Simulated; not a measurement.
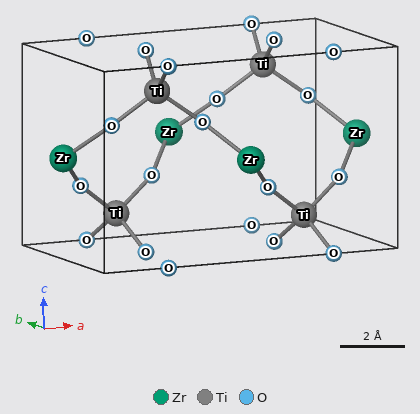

Normal modes of solid ZrTi2O6 (a generated structure), space group C2 (No. 5), at the zone centre. A ball-and-stick model of the conventional cell (2 times the calculation's cell), seen from a free direction. Lengths and directions refer to the drawn axes.

Theory: DFT PBE, scalar-relativistic, plane waves, PAW.

Input
```yaml
crystal:
  lattice:
    - [5.2003135269, -2.9069408084, 0.0468395447]
    - [5.2003135269, 2.9069408084, 0.0468395447]
    - [-0.0649185251, 0.0, 6.4898941272]
  atoms:
    - { symbol: Zr, position: [0.4993249994, 0.5006750006, 0.5] }
    - { symbol: Ti, position: [0.5003217328, 0.9996939326, 0.1619389494] }
    - { symbol: Ti, position: [0.0003060674, 0.4996782672, 0.8380610506] }
    - { symbol: O, position: [0.7824633217, 0.7800592258, 0.0011380212] }
    - { symbol: O, position: [0.4215985834, 0.802052223, 0.324532091] }
    - { symbol: O, position: [0.8008618761, 0.422662317, 0.6756846016] }
    - { symbol: O, position: [0.197947777, 0.5784014166, 0.675467909] }
    - { symbol: O, position: [0.577337683, 0.1991381239, 0.3243153984] }
    - { symbol: O, position: [0.2199407742, 0.2175366783, 0.9988619788] }
basis:
  ecutwfc: 420
kpoints:
  mp_grid: { grid: [6, 6, 4] }
hamiltonian:
  xc: pbe
scf:
  occupations: { method: fixed }
output:
  eigenvalues: true
phonons:
  method: dfpt
  dielectric: true
  rigid_motions: translations
  eigenvectors: true
```

Command:
```bash
dft run input.yaml --threads 4 --pin off --max-ram 8192MiB --backend cpu --events-out ev --progress --plain --runs-dir out
```

Frequencies are those without the non-analytic (LO–TO) term.

Question: Give the spectrum at this point.

Answer: The calculation's cell holds 9 atoms, so there are 24 optical modes, in 24 levels. The optical modes span 12A + 12B. No level is unstable.

```tsv
level	symmetry	frequency (cm⁻¹)	activity
1	A	21	infrared- and Raman-active
2	A	64	infrared- and Raman-active
3	B	70	infrared- and Raman-active
4	A	155	infrared- and Raman-active
5	B	164	infrared- and Raman-active
6	A	174	infrared- and Raman-active
7	B	216	infrared- and Raman-active
8	B	261	infrared- and Raman-active
9	A	262	infrared- and Raman-active
10	B	265	infrared- and Raman-active
11	A	275	infrared- and Raman-active
12	B	281	infrared- and Raman-active
13	A	333	infrared- and Raman-active
14	B	384	infrared- and Raman-active
15	B	436	infrared- and Raman-active
16	A	444	infrared- and Raman-active
17	A	448	infrared- and Raman-active
18	B	512	infrared- and Raman-active
19	A	633	infrared- and Raman-active
20	B	634	infrared- and Raman-active
21	B	639	infrared- and Raman-active
22	A	649	infrared- and Raman-active
23	A	935	infrared- and Raman-active
24	B	938	infrared- and Raman-active
```

The displacement patterns, 6 of the levels:

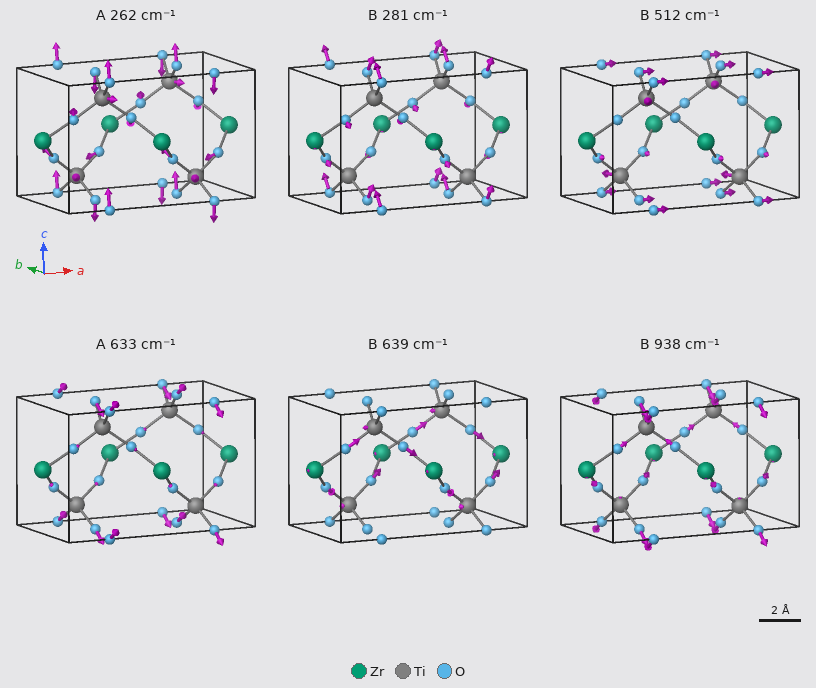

Cost: a run of the PBE phonon calculation behind this took 7.4 min of wall time on 4 threads of Intel Xeon Platinum 8488C (Sapphire Rapids), with a peak memory of 3 GiB. The host was shared, so the time is rough. The program was a development build.
